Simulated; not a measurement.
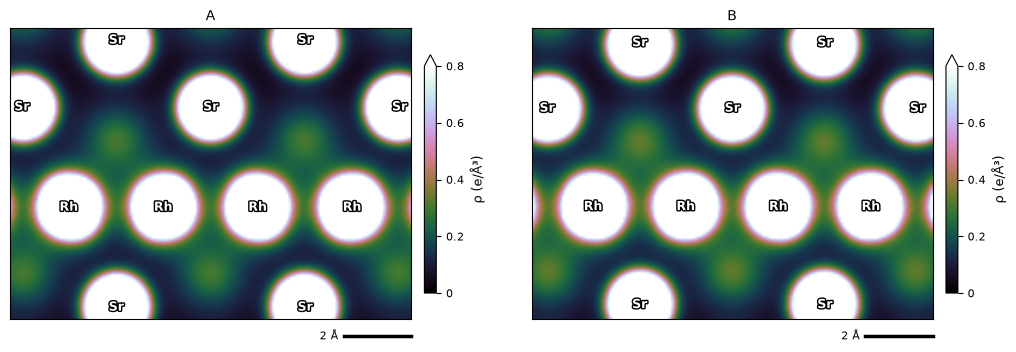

SrRh$_{2}$. The valence electron density of two cells that differ in size, on the (011̄) plane of each (indices in the axes of the calculation cell), at one length scale and on one colour scale; one has 19.4 and the other 20.6 Å³ an atom.

Computed with an electronic-structure code, DFT PBE, scalar-relativistic, plane waves, PAW.

In a PAW calculation such maps are meaningful between the atoms, not at the nuclei.

The larger cell:

```
Sr Rh
1.0
     0.00000    3.95181    3.95181
     3.95181    0.00000    3.95181
     3.95181    3.95181    0.00000
Sr Rh
2 4
Direct
  0.75000 0.75000 0.75000
  0.50000 0.50000 0.50000
  0.12500 0.62500 0.12500
  0.12500 0.12500 0.62500
  0.62500 0.12500 0.12500
  0.12500 0.12500 0.12500
```

The smaller cell: a = 5.481 Å, b = 5.481 Å, c = 5.481 Å, α = 60.00°, β = 60.00°, γ = 60.00°.

**Which panel shows the smaller cell, and what does the compression change?**

Panel B is the smaller cell, by 6 % in volume. From the larger cell to the smaller, Sr–Sr goes from 3.42 to 3.36 Å, and the density at its midpoint from 0.05 to 0.06 e/Å³; Sr–Rh goes from 3.28 to 3.21 Å, and the density at its midpoint from 0.13 to 0.14 e/Å³; Rh–Rh goes from 2.79 to 2.74 Å, and the density at its midpoint from 0.3 to 0.33 e/Å³; the pressure goes from −5 to 0.0 GPa.

Wall time of the runs with 6 atoms in the input: PBE single point, 11 s; PBE cell relaxation, 80 s. They ran on one thread of Intel Xeon at 2.7 GHz. Launch command: `dft run input.yaml --threads 1 --pin off --max-ram 2560MiB --backend cpu --events-out ev --progress --plain --runs-dir out`. Each time covers all that its run computed. The hosts were shared, so the times are rough. The program was a development build.
